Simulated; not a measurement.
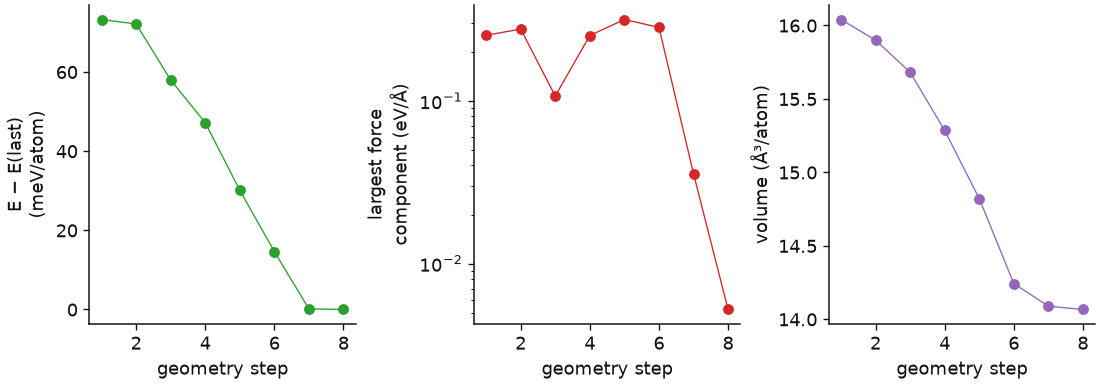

History of a geometry optimisation. NaH (P1, 8 atoms in the cell); the program, DFT PBE, scalar-relativistic, plane waves, PAW; cutoff 420 eV, 4×4×2 k-mesh, Gaussian smearing of 0.1 eV. Atoms and cell relax. A closing SCF on a freshly chosen basis isn't drawn.

The optimisation met its thresholds at geometry 8, counting the start as the first. The energy fell by about 73 meV/atom from the first step to the last. The largest force component goes from about 0.25 eV/Å at the start to 5 × 10⁻³ eV/Å at the end. The volume shrinks from 16.0 to 14.1 Å³ per atom (−12 %).

Time and hardware: the PBE cell relaxation behind this took 22 s on one thread of Intel Xeon 6975P-C (Granite Rapids). Shared host; development build.
